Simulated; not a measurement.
YCrO₄

Input

```
crystal:
  lattice:
    - [-3.5445, 3.5445, 3.1405]
    - [3.5445, -3.5445, 3.1405]
    - [3.5445, 3.5445, -3.1405]
  atoms:
    - { symbol: "Y", position: [0.875, 0.125, 0.75] }
    - { symbol: "Y", position: [0.125, 0.875, 0.25] }
    - { symbol: Cr, position: [0.625, 0.375, 0.25], spin: 1.0 }
    - { symbol: Cr, position: [0.375, 0.625, 0.75], spin: 1.0 }
    - { symbol: O, position: [0.6402, 0.2119, 0.4283] }
    - { symbol: O, position: [0.3598, 0.7881, 0.5717] }
    - { symbol: O, position: [0.2119, 0.2836, 0.5717] }
    - { symbol: O, position: [0.7881, 0.7164, 0.4283] }
    - { symbol: O, position: [0.2836, 0.2119, 0.0717] }
    - { symbol: O, position: [0.7164, 0.7881, 0.9283] }
    - { symbol: O, position: [0.2119, 0.6402, 0.9283] }
    - { symbol: O, position: [0.7881, 0.3598, 0.0717] }
magnetization:
  spin_polarized: true
scf:
  occupations: { method: gaussian, width: 0.02 }
output:
  forces: true
  stress: true
  eigenvalues: true
  populations: true
  write_density: true
  write_potential: true
  elf: true
  volumetric_format: npy
hamiltonian:
  xc: pbe
  hubbard: { sites: [{ species: Cr, l: d, u_eff: 3.7 }] }
basis:
  ecutwfc: 520
kpoints:
  mp_grid: { grid: [4, 4, 4] }
relax:
  f_tol: 0.005
  max_steps: 60
  cell: { stress_tol: 0.03, p_target: 0 }
```

Launched as:

```sh
dft run input.yaml --threads 4 --pin off --max-ram 10240MiB --backend cpu --events-out ev --progress --plain --runs-dir out
```

Below, planes, directions and counts refer to the conventional cell (a = 7.18 Å, b = 7.18 Å, c = 6.28 Å, α = 90.00°, β = 90.00°, γ = 90.00°).

The fields are those of the relaxed geometry.

Space group I4₁22; a generated structure, not necessarily the stable one; Hubbard U of 3.7 eV on Cr d only; spin-polarised.

Level of theory: DFT PBE+U, scalar-relativistic, plane waves, PAW.

The density is the valence pseudo-density of a PAW calculation; it isn't the true density close to the nuclei.

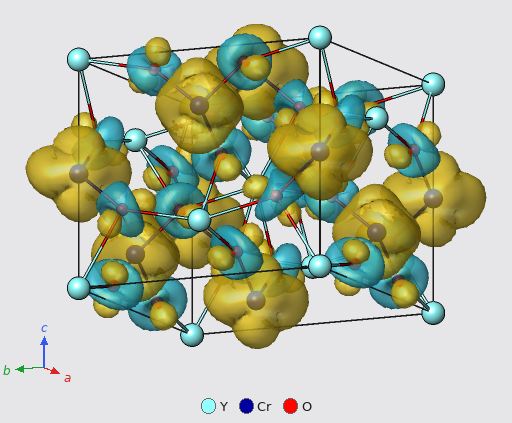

Figure 1. Isosurfaces of the spin density (up minus down) at +0.01 (yellow) and −0.01 e/Å³ (cyan), seen at an oblique angle. Sticks mark near contacts.

Where is the spin, and how is it ordered?

The largest spin moments sit on Cr: +0.8 μB (×4) in one cell of 24 atoms: parallel moments (a ferromagnetic arrangement) in this solution. The cell of the calculation (12 atoms) carries 2.0 μB of net spin moment.

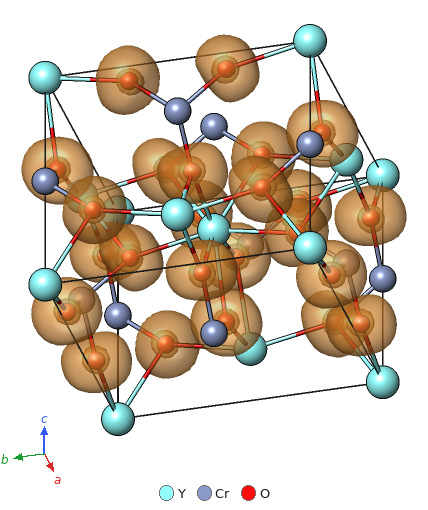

Figure 2. Isosurface of the electron localisation function at 0.7 (orange), seen at an oblique angle. Only the valence region is drawn (cores and ρ < 0.01 e/Å³ removed). Sticks mark near contacts.

Where are the electrons localised?

The ELF exceeds this value in 16 regions wrapped around O (the valence shell of each), counted in one cell of 24 atoms. Any copies at cell faces, edges or corners count once. Along the contacts the grid gives the following. Cr–O (1.71 Å): the ELF peaks at about 0.80 in the valence shell of O, 0.5 Å from its nucleus, and is about 0.30 at the midpoint. Y–O (2.33 Å): the ELF peaks at about 0.85 in the valence shell of O, 0.6 Å from its nucleus, and drops to about 0.10 between the two atoms: a closed-shell, largely ionic contact.

Does the calculation make it a metal, or give it a gap?

It is gapped, with a Kohn–Sham gap of 0.49 eV at the computed k-points (the band edges may lie off the mesh, which would make the gap smaller).

Run time: the PBE+U cell relaxation behind this (12 atoms in its input) needed 8.7 min on 4 threads of Intel Xeon at 2.7 GHz, with a peak memory of 1.8 GiB. The host was shared, and the program was a development build.
